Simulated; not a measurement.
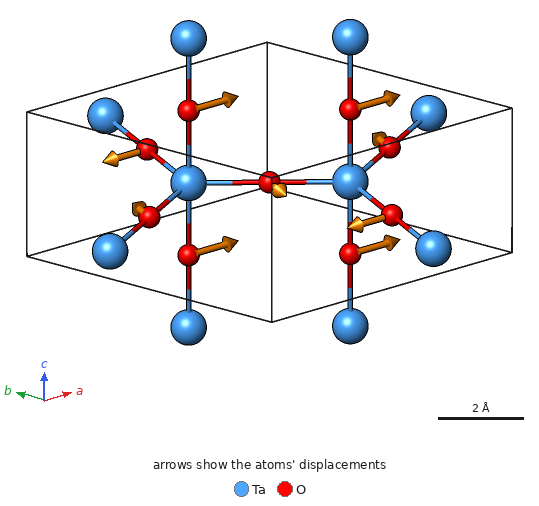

The lowest optical mode of crystalline Ta2O5 (a generated structure), space group P6/mmm (No. 191), at the zone centre. The orange arrows give the relative displacements of the atoms. A ball-and-stick model of the cell of the calculation, seen from a free direction.

Theory: DFT PBE, scalar-relativistic, plane waves, PAW.

Input file:
```yaml
crystal:
  lattice:
    - [6.6193305886, 2.89e-08, 0.0]
    - [-3.3096653193, 5.7325084313, 0.0]
    - [0.0, 0.0, 3.9009935187]
  atoms:
    - { symbol: Ta, position: [0.3333333333, 0.6666666667, 0.5] }
    - { symbol: Ta, position: [0.6666666667, 0.3333333333, 0.5] }
    - { symbol: O, position: [0.3333333333, 0.6666666667, 0.0] }
    - { symbol: O, position: [0.0, 0.5, 0.5] }
    - { symbol: O, position: [0.5, 0.5, 0.5] }
    - { symbol: O, position: [0.5, 0.0, 0.5] }
    - { symbol: O, position: [0.6666666667, 0.3333333333, 0.0] }
basis:
  ecutwfc: 420
kpoints:
  mp_grid: { grid: [6, 6, 8] }
hamiltonian:
  xc: pbe
scf:
  occupations: { method: fixed }
output:
  eigenvalues: true
phonons:
  method: dfpt
  dielectric: true
  rigid_motions: translations
  eigenvectors: true
  qmesh: [1, 1, 2]
  temperatures: { t_max: 1000, t_step: 100 }
  qpath:
    path:
      - [[0.0, 0.0, 0.0], [0.5, 0.0, 0.0], [0.33333333, 0.33333333, 0.0], [0.0, 0.0, 0.0], [0.0, 0.0, 0.5], [0.5, 0.0, 0.5], [0.33333333, 0.33333333, 0.5], [0.0, 0.0, 0.5]]
      - [[0.5, 0.0, 0.5], [0.5, 0.0, 0.0]]
      - [[0.33333333, 0.33333333, 0.5], [0.33333333, 0.33333333, 0.0]]
    npoints: 8
```

Launched with:
```bash
dft run input.yaml --threads 4 --pin off --max-ram 8192MiB --backend cpu --events-out ev --progress --plain --runs-dir out
```

Frequencies are those without the non-analytic (LO–TO) term.

Q: Is the structure stable against all modes at this point?

A: No. This is the E₁u mode (doubly degenerate; one member of the set is drawn) at 43i cm⁻¹, the lowest optical level, infrared-active by symmetry. The Ta atoms hardly move; it mainly bends the O–Ta bonds; the kinetic energy is shared as O 98 %, Ta 2 %. The frequency is imaginary, so the structure is unstable against this distortion. Freezing in the drawn pattern lowers the space group from P6/mmm to Amm2 (No. 38). Its infrared intensity is 26 (D/Å)²/amu for the set.

Cost: the PBE phonon run behind this needed 5 min of wall time on 4 threads of Arm Neoverse V1, with a peak memory of 3 GiB. The host was shared with other jobs. The program was a development build.
